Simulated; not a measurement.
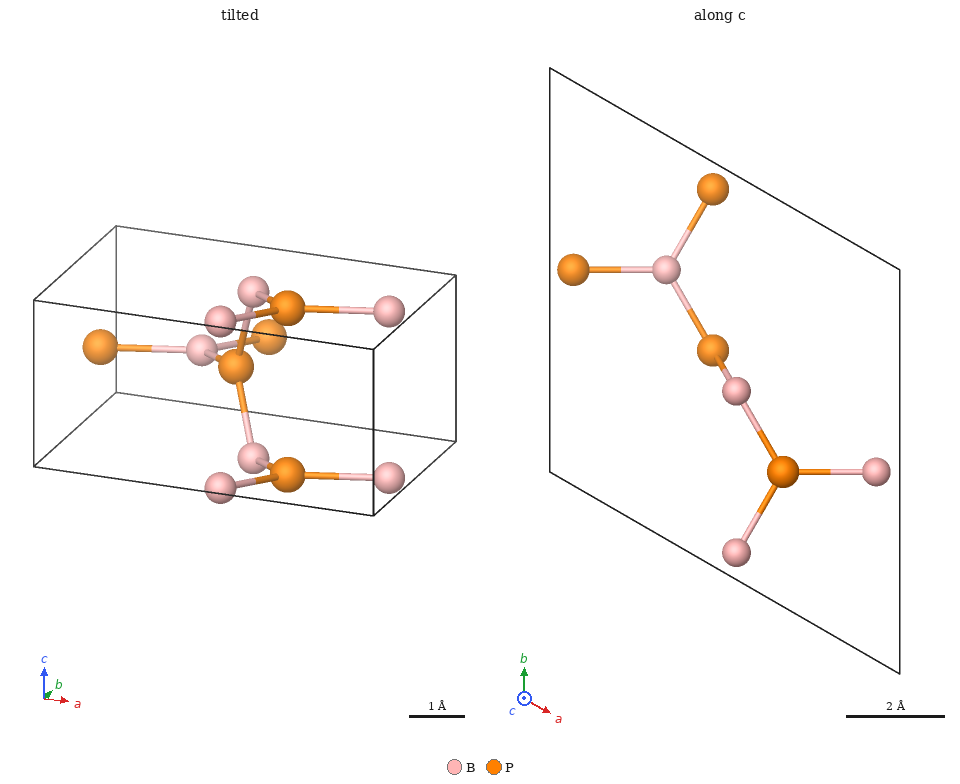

We look at a ball-and-stick model of the crystal slightly off an axis and along the c axis. Lines trace the edges of the conventional unit cell. Cell: a = 8.27 Å, b = 8.27 Å, c = 3.12 Å, α = 90.00°, β = 90.00°, γ = 120.00°.

Provenance: a structure type filled with these elements by a generator (whether the compound takes this form wasn't checked). Earlier steps of the study may have refined or changed the cell and positions. A calculation with the program used it as input.

In words:

Answer. It has the composition BP. The structure has P-6m2 (No. 187) symmetry and a primitive hexagonal lattice. It has 8 atoms to the cell (4 B, 4 P). Around each B lie three P in a trigonal planar arrangement at about 1.8 to 1.9 Å. Around each P lie three B in a trigonal planar arrangement at about 1.8 to 1.9 Å. The bonds build a three-dimensional framework.

Method used: DFT PBE, scalar-relativistic, plane waves, PAW. It ran with a cutoff energy of 420 eV, a 6×6×12 grid in reciprocal space, Gaussian smearing of 0.1 eV, no spin polarisation.

Does it come out as a metal, or with a gap?

Answer. No gap: in this calculation bands cross the Fermi level.

What does a Bader analysis give?

Answer. B +0.53 to +0.71 e; P -0.70 to -0.57 e.

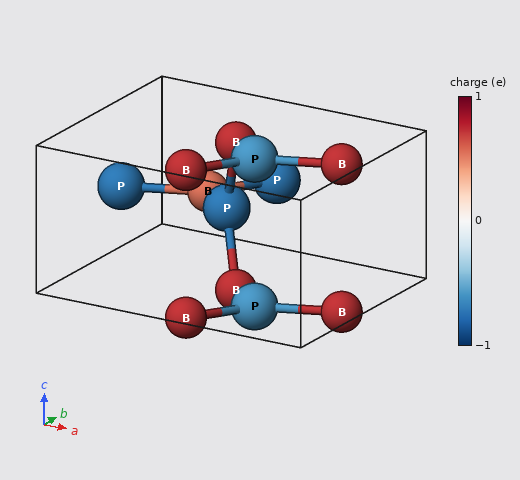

The atoms coloured by those charges. The run's cell of 8 atoms is drawn.

Is the structure relaxed at this level of theory?

Answer. Yes. All forces vanish to within 0.01 eV/Å. The pressure is 0.0 GPa, close to zero.

Cost: the PBE single point behind this (8 atoms in its input) needed 4 min (wall time) on one thread of Arm Neoverse V1, with a peak memory of 0.73 GiB. Command: `dft run input.yaml --threads 1 --pin off --max-ram 2560MiB --backend cpu --events-out ev --progress --plain --runs-dir out`. The host was shared, so the time is rough. The program was a development build.
